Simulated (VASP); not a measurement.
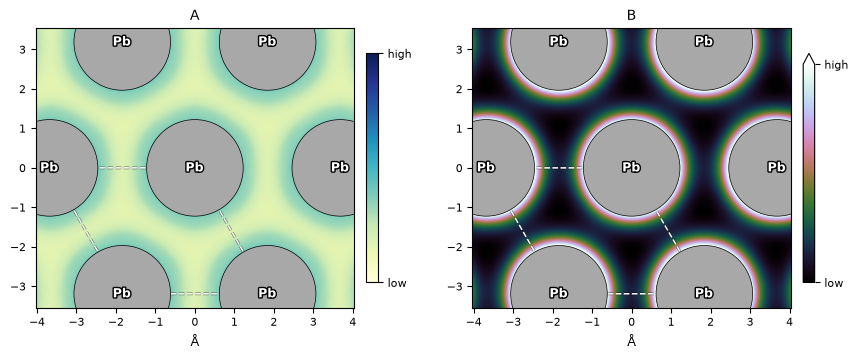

Pb: 2 fields on the (001) plane of the conventional cell, with unlabelled colour scales. Grey discs cover the atomic cores.

Space group P6₃/mmc; a generated structure, not necessarily the stable one.

These are results of Kohn-Sham DFT of a periodic cell, BLYP, VASP PAW PBE potentials, recommended in VASP, not measurements.

Q: The panels show electron localisation function and valence pseudo-density in some order. Assign them.

A: Panel A: electron localisation function. Panel B: valence pseudo-density.

The BLYP single point behind this (4 atoms in its input) took 2.2 min on one MPI rank of Intel Xeon Platinum 8488C (Sapphire Rapids). Launch command: `mpirun -np 1 vasp_std > vasp.out`. The host was shared with other jobs.
